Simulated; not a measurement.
B₁₆N₁₆F (slab)

```yaml
crystal:
  lattice:
    - [10.04000, 0.00000, 0.00000]
    - [-5.02000, 8.69490, 0.00000]
    - [0.00000, 0.00000, 12.00000]
  atoms:
    - { symbol: B, position: [0.99429, 0.99562, 0.08240] }
    - { symbol: N, position: [0.16252, 0.08003, 0.08296] }
    - { symbol: B, position: [0.99604, 0.24640, 0.12445] }
    - { symbol: N, position: [0.16577, 0.33139, 0.08861] }
    - { symbol: B, position: [0.99429, 0.49568, 0.08290] }
    - { symbol: N, position: [0.16255, 0.57948, 0.08322] }
    - { symbol: B, position: [0.99536, 0.74616, 0.07594] }
    - { symbol: N, position: [0.16248, 0.82973, 0.07854] }
    - { symbol: B, position: [0.24601, 0.99657, 0.07975] }
    - { symbol: N, position: [0.41290, 0.08014, 0.07860] }
    - { symbol: B, position: [0.24701, 0.24833, 0.08278] }
    - { symbol: N, position: [0.41332, 0.33016, 0.07571] }
    - { symbol: B, position: [0.24707, 0.49572, 0.08282] }
    - { symbol: N, position: [0.41335, 0.58015, 0.07563] }
    - { symbol: B, position: [0.24604, 0.74645, 0.07978] }
    - { symbol: N, position: [0.41290, 0.82974, 0.07854] }
    - { symbol: B, position: [0.49623, 0.99660, 0.07977] }
    - { symbol: N, position: [0.66318, 0.08007, 0.08299] }
    - { symbol: B, position: [0.49646, 0.24729, 0.07614] }
    - { symbol: N, position: [0.66248, 0.33016, 0.07555] }
    - { symbol: B, position: [0.49630, 0.49665, 0.07475] }
    - { symbol: N, position: [0.66274, 0.57985, 0.07346] }
    - { symbol: B, position: [0.49645, 0.74614, 0.07603] }
    - { symbol: N, position: [0.66244, 0.82925, 0.07522] }
    - { symbol: B, position: [0.74694, 0.99559, 0.08248] }
    - { symbol: N, position: [0.91122, 0.07683, 0.08825] }
    - { symbol: B, position: [0.74695, 0.24829, 0.08284] }
    - { symbol: N, position: [0.91123, 0.33138, 0.08890] }
    - { symbol: B, position: [0.74598, 0.49666, 0.07464] }
    - { symbol: N, position: [0.91245, 0.58014, 0.07554] }
    - { symbol: B, position: [0.74593, 0.74626, 0.07436] }
    - { symbol: N, position: [0.91244, 0.82927, 0.07520] }
    - { symbol: F, position: [0.99617, 0.24589, 0.24543] }
```

Spin-polarised.

Level of theory: DFT PBE, scalar-relativistic, plane waves, PAW.

In a PAW calculation such maps are meaningful between the atoms, not at the nuclei.

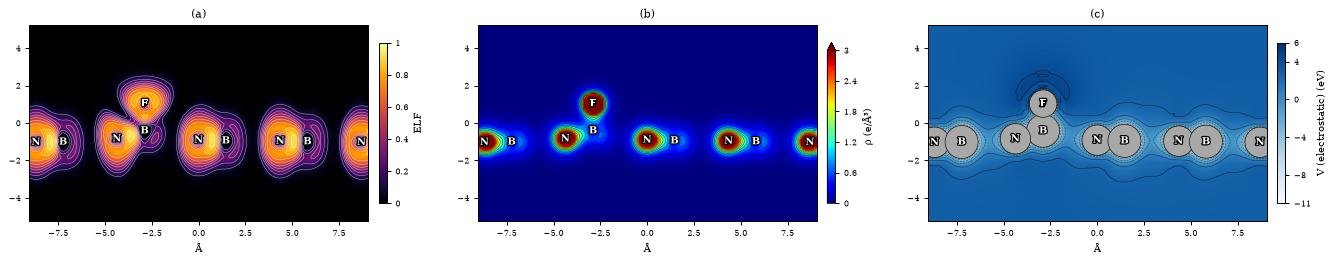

Figure 1. (a) ELF; (b) valence pseudo-density; (c) electrostatic potential energy of an electron on the (110) plane of the calculation cell, a cut from vacuum to vacuum. Grey discs cover the atomic cores in the potential map.

Question: Interpret the plot.

Answer:
- The section cuts through N, B and F sites.
- B–N (1.45 Å): the density is about 1.8 e/Å³ at the midpoint; the ELF peaks at about 0.95 between the atoms (a polar covalent bond).
- B–F (1.45 Å): ρ at the midpoint is about 1.6 e/Å³; the ELF peaks at about 0.80 between the atoms (a polar covalent bond).
- B–N (1.54 Å): the density is about 1.5 e/Å³ at the midpoint; the ELF peaks at about 0.95 between the atoms, as expected for a shared but strongly polarised pair.
- The density dies away to nearly zero in the vacuum.
- The ELF also peaks beside F, away from the bonds: lone-pair regions.

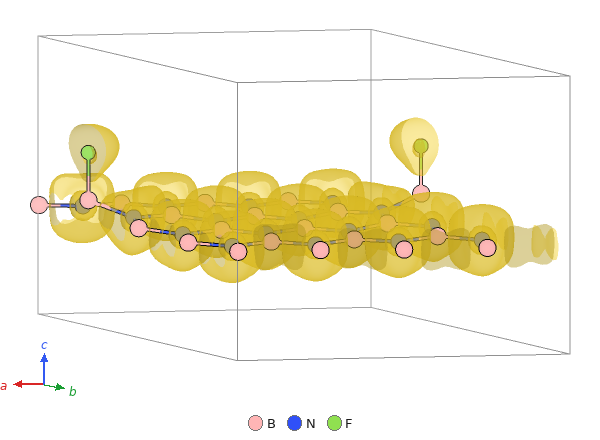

Figure 2. Isosurface of the electron localisation function at 0.65 (yellow), seen at an oblique angle. Only the valence region is drawn (cores and ρ < 0.01 e/Å³ removed). Sticks mark near contacts.

Question: What do the ELF domains correspond to?

Answer: At this value the surface marks out one region on F in which the atom's valence shell and bonds are merged and 16 regions on N in which the atom's valence shell and bonds are merged, counted in one cell of 33 atoms. Counts are for one cell; the picture repeats the cell along the surface. Along the contacts the grid gives the following. B–N (1.43 Å): the ELF peaks at about 0.95 between the atoms, as expected for a polar covalent bond.

Run time: the PBE relaxation behind this (33 atoms in its input) took 3.3 min on 2 threads of Arm Neoverse V1, with a peak memory of 1.1 GiB. The command was `dft run input.yaml --threads 2 --pin off --max-ram 5120MiB --backend cpu --events-out ev --progress --plain --runs-dir out`. The host was shared, and the program was a development build.
